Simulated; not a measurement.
**Two runs on CuI**

System: CuI (Fm-3m, 2 atoms in the cell).
Method of run 1: DFT, PBE, plane waves, PAW, no spin polarisation.

The structure is a generated one, with these elements put on the sites of a known structure type; it need not be a known phase. Text and figures count atoms from 1; the logs count them from 0 in places.

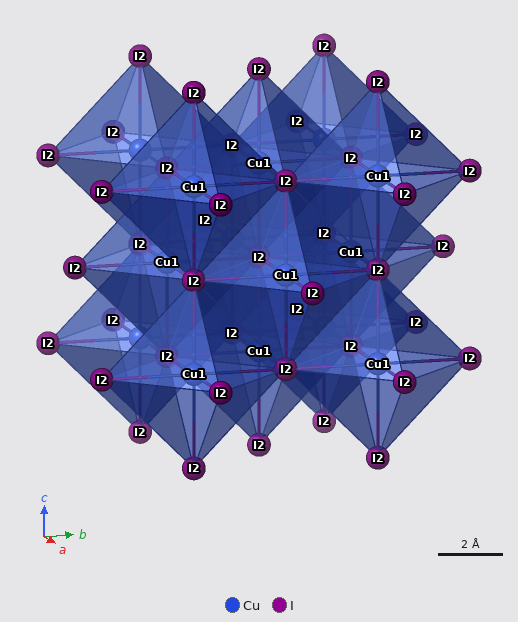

The input geometry (polyhedral view of the cell 4 times as large as that of the calculation, set on its symmetry axes, seen slightly off an axis; polyhedra are completed across the faces of the cell; atoms are numbered from 1 in the order of the input).

## Input, run 1
```yaml
crystal:
  lattice:
    - [0.0, 3.028712, 3.028712]
    - [3.028712, 0.0, 3.028712]
    - [3.028712, 3.028712, 0.0]
  atoms:
    - { symbol: Cu, position: [0.0, 0.0, 0.0] }
    - { symbol: I, position: [0.5, 0.5, 0.5] }
  symmetry: { tolerance: 0.0003 }
kpoints:
  mp_grid: { grid: [5, 5, 5], shift: [0, 0, 0] }
magnetization:
  spin_polarized: false
scf:
  occupations: { method: methfessel_paxton, width: 0.01 }
  mixing: { algorithm: msr1, beta: 0.7, ndim: 16 }
hamiltonian:
  pseudopotentials: { kind: paw }
  xc: pbe
basis:
  ecutwfc: 420
output:
  forces: true
  stress: true
  eigenvalues: true
```

Command:
```bash
dft run input.yaml --threads 1 --pin off --max-ram 2560MiB --backend cpu --events-out ev --progress --plain --runs-dir out
```

Hardware: 1 thread of an x86-64 CPU, shared host.

## Output, shortened to warnings, some set-up lines, iterations and results (run 1)
```
Basis set: ecut = 420 eV, 1067 PW (Γ), exchange–correlation on 60×60×60 points (8 copies of the dense FFT grid, shifted against one another)
Symmetry: 48 space group operations
k-points: 10 of 125
Initial density: superposition of atomic densities (neutral atoms: chi_scale 0, normalization atom), corrected by the library's trained network
[...]
SCF iter   1: F=—  HF=-14137.736334 eV  |F-HF|=—  |Δ(HF+E_count)|=         —  Δρ=5.18e-3  dr2=1.13e-2  ethr=1.77e-3  ⟨swp⟩=5.6  Hψ=1047  notcnv=0
SCF iter   2: F=—  HF=-14137.746220 eV  |F-HF|=—  |Δ(HF+E_count)|=   9.89e-3  S|Δr|=    0.00e0  Δρ=1.20e-2  dr2=5.19e-2  ethr=3.14e-5  ⟨swp⟩=3.2  Hψ=560  notcnv=0
SCF iter   3: F=—  HF=-14137.733941 eV  |F-HF|=—  |Δ(HF+E_count)|=   1.23e-2  S|Δr|=    0.00e0  Δρ=1.69e-3  dr2=9.00e-4  ethr=3.14e-5  ⟨swp⟩=3.0  Hψ=473  notcnv=0
SCF iter   4: F=—  HF=-14137.733752 eV  |F-HF|=—  |Δ(HF+E_count)|=   1.89e-4  S|Δr|=    0.00e0  Δρ=2.34e-4  dr2=2.88e-5  ethr=2.50e-6  ⟨swp⟩=2.0  Hψ=394  notcnv=0
SCF iter   5: F=—  HF=-14137.733748 eV  |F-HF|=—  |Δ(HF+E_count)|=   3.68e-6  S|Δr|=    0.00e0  Δρ=3.19e-5  dr2=3.23e-7  ethr=7.99e-8  ⟨swp⟩=2.0  Hψ=291  notcnv=0
SCF iter   6: F=-14137.733749 eV  HF=-14137.733749 eV  |F-HF|=1.26e-8  |Δ(HF+E_count)|=   3.25e-7  S|Δr|=    0.00e0  Δρ=8.55e-6  dr2=3.12e-8  ethr=2.78e-10  ⟨swp⟩=7.0  …
SCF 1 converged in 6 iterations: F = -14137.733749 eV  dr2 = 3.12e-8
SCF converged after 6 iterations
Stability not checked: this state was not tested for a lower state beside it, because cold or Methfessel-Paxton smearing, or corrected tetrahedra, fill the levels in a way that the test cannot read (fill_not_monotonic; see scf.lower_state_search)
Free energy (F): -14137.733749 eV
Harris-Foulkes:  -14137.733749 eV  (|F-HF|=1.26e-8)
Internal energy: -14137.733749 eV  (E = F + TS)
E sigma→0 (E₀):  -14137.733749 eV
Fermi energy:    8.029089 eV
Step filling:    the computed levels leave a gap of 0.2622 eV = 26.2 smearing widths at the electron count; against every level under it full and every level over it empty, smearing changes F+E_penalty+E_count by +8.67e-76 meV and its σ→0 estimate by -7.39e-74 meV
--- Per-component energies (eV) ---
  E_band       = -853.211891
  E_kinetic    = 487.418281
  E_local      = -7190.817923  (includes V_loc(G=0)·N_el)
  E_nonlocal   = 319.687769
  E_hartree    = 3335.709904
  E_xc         = -213.120715
  E_vxc        = -238.106565  (∫ρ·V_xc dr)
  E_paw        = -6497.676244  (= ΣΔE_a)
  E_vpaw       = -902.828737  (= ΣTr[D̂ρ^β])
  E_aug_tail   = 0.000358  (compensation charges beyond the density's cutoff)
  E_ewald      = -4378.935179
  E_smearing   = 0.000000  (= −TS)
  E_closure    = -0.000000  (closes the sum)
  Σ components = -14137.733749   (vs F -14137.733749, Δ=0.00e0)
--- Forces (eV/Å), atoms counted from 1 ---
  atom   1  Cu    -0.00000000     0.00000000     0.00000000
  atom   2  I      0.00000000    -0.00000000    -0.00000000
  max |Σ_I F_I| component: 5.71e-29 eV/Å
--- Stress (GPa, compression-positive) ---
       -4.640673       0.000000      -0.000000
        0.000000      -4.640673      -0.000000
       -0.000000       0.000000      -4.640673
  P = ⅓ Tr σ = -4.6407 GPa (-46.407 kbar)
```

For run 2 the input was changed thus:
```diff
-  occupations: { method: methfessel_paxton, width: 0.01 }
-  mixing: { algorithm: msr1, beta: 0.7, ndim: 16 }
+  occupations: { method: fermi_dirac }
+  write_density: true
+  write_potential: true
+  elf: true
+  volumetric_format: npy
```

Predict how the results change.

The energy of run 2 (smearing taken to zero) is 0.8 meV per atom higher, which comes mainly from the change of smearing; a solver setting shouldn't move a converged energy. The number of SCF iterations is the same.

## Output, shortened to warnings, some set-up lines, iterations and results (run 2)
```
Basis set: ecut = 420 eV, 1067 PW (Γ), exchange–correlation on 60×60×60 points (8 copies of the dense FFT grid, shifted against one another)
Symmetry: 48 space group operations
k-points: 10 of 125
Initial density: superposition of atomic densities (neutral atoms: chi_scale 0, normalization atom), corrected by the library's trained network
[...]
SCF iter   1: F=—  HF=-14137.744534 eV  |F-HF|=—  |Δ(HF+E_count)|=         —  Δρ=2.38e-3  dr2=4.37e-3  ethr=1.77e-3  ⟨swp⟩=5.8  Hψ=1000  notcnv=0
SCF iter   2: F=—  HF=-14137.744422 eV  |F-HF|=—  |Δ(HF+E_count)|=   1.12e-4  Δρ=4.69e-3  dr2=7.53e-3  ethr=1.21e-5  ⟨swp⟩=2.4  Hψ=494  notcnv=0
SCF iter   3: F=—  HF=-14137.742962 eV  |F-HF|=—  |Δ(HF+E_count)|=   1.46e-3  Δρ=1.12e-3  dr2=4.43e-4  ethr=1.21e-5  ⟨swp⟩=2.2  Hψ=324  notcnv=0
SCF iter   4: F=—  HF=-14137.742884 eV  |F-HF|=—  |Δ(HF+E_count)|=   7.83e-5  Δρ=1.91e-4  dr2=1.16e-5  ethr=1.23e-6  ⟨swp⟩=2.0  Hψ=272  notcnv=0
SCF iter   5: F=—  HF=-14137.742897 eV  |F-HF|=—  |Δ(HF+E_count)|=   1.30e-5  Δρ=5.79e-5  dr2=1.08e-6  ethr=3.21e-8  ⟨swp⟩=2.0  Hψ=309  notcnv=0
SCF iter   6: F=-14137.742897 eV  HF=-14137.742897 eV  |F-HF|=2.08e-8  |Δ(HF+E_count)|=   2.84e-7  Δρ=9.28e-6  dr2=3.11e-8  ethr=2.78e-10  ⟨swp⟩=7.8  Hψ=1630  notcnv=0
SCF 1 converged in 6 iterations: F = -14137.742897 eV  dr2 = 3.11e-8
SCF converged after 6 iterations
Free energy (F): -14137.742897 eV
Harris-Foulkes:  -14137.742897 eV  (|F-HF|=2.08e-8)
Internal energy: -14137.721554 eV  (E = F + TS)
E sigma→0 (E₀):  -14137.732226 eV
Entropy (-TS):   -0.021343 eV (-10.672 meV/atom)
Fermi energy:    8.099764 eV
--- Per-component energies (eV) ---
  E_band       = -854.611571
  E_kinetic    = 487.178919
  E_local      = -7188.161270  (includes V_loc(G=0)·N_el)
  E_nonlocal   = 318.588079
  E_hartree    = 3333.439160
  E_xc         = -213.175090
  E_vxc        = -238.178017  (∫ρ·V_xc dr)
  E_paw        = -6496.656531  (= ΣΔE_a)
  E_vpaw       = -900.932303  (= ΣTr[D̂ρ^β])
  E_aug_tail   = 0.000358  (compensation charges beyond the density's cutoff)
  E_ewald      = -4378.935179
  E_smearing   = -0.021343  (= −TS)
  E_closure    = -0.000000  (closes the sum)
  Σ components = -14137.742897   (vs F -14137.742897, Δ=0.00e0)
--- Forces (eV/Å), atoms counted from 1 ---
  atom   1  Cu    -0.00000000     0.00000000    -0.00000000
  atom   2  I      0.00000000    -0.00000000    -0.00000000
  max |Σ_I F_I| component: 5.98e-29 eV/Å
--- Stress (GPa, compression-positive) ---
       -4.781625       0.000000       0.000000
        0.000000      -4.781625      -0.000000
       -0.000000      -0.000000      -4.781625
  P = ⅓ Tr σ = -4.7816 GPa (-47.816 kbar)
```

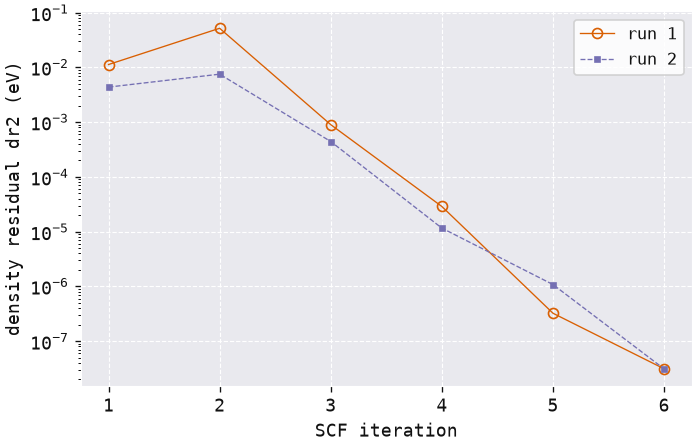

Convergence of the two runs: density residual dr2 against the SCF iteration. Run 1 takes 6 iterations in all, and run 2 takes 6.

## The two runs side by side

| quantity | run 1 | run 2 |
| --- | --- | --- |
| outcome | converged | converged |
| free energy per atom (eV) | −7068.8669 | −7068.8714 |
| energy per atom, smearing taken to zero (eV) | −7068.8669 | −7068.8661 |
| gap on the mesh (eV) | 0.26 | – |
| pressure (GPa) | −4.64 | −4.78 |
| largest force (eV/Å) | 0.000 | 0.000 |
| SCF iterations | 6 | 6 |
| irreducible k-points | 10 | 10 |
| plane waves at Γ | 1067 | 1067 |
| wall time (shared host) | 0.67 s | 1 s |
